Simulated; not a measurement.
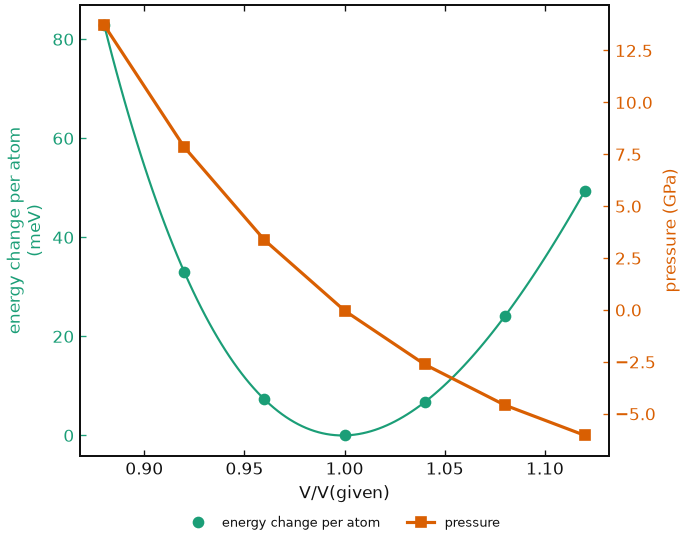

The plot gives the computed energy change per atom and pressure against V/V(given) for Ag, space group P6/mmm (No. 191).

Structure:
```xyz
3
Lattice="4.7770 0.0000 0.0000 -2.3885 4.1370 0.0000 0.0000 0.0000 2.8633" Properties=species:S:1:pos:R:3 pbc="T T T"
Ag    0.0000    0.0000    0.0000
Ag    0.0000    2.7580    1.4316
Ag    2.3885    1.3790    1.4316
```

Computed with an electronic-structure code: plane-wave DFT, scalar-relativistic PAW made under PBE with cores redone for the functional, no dispersion; the given relaxed cell is scaled uniformly, energy at zero smearing counts from the unscaled cell, pressure at the given Fermi-Dirac smearing is positive in compression. Level: revPBE, no spin polarisation.

- wave cutoff: 420 eV
- smearing width: 0.1 eV
- k mesh: 9×9×12

V(given) is 18.86 Å³/atom.

Give the fitted equation-of-state parameters.

A third-order Birch–Murnaghan fit gives V0 = 18.84 Å³/atom, B0 = 74.4 GPa and B′ = 5.9.

What does the pressure do across the range?

It falls from 13.72 GPa at V/V(given) 0.88 to −6.04 GPa at 1.12, and changes sign near 1.00.

Run times: 7 timed runs behind this (revPBE equation of state; inputs of 3 atoms) needed 1.7 to 3.1 s of wall time each (median 2.1 s), on 2 threads (processor not recorded). The program was a development build.
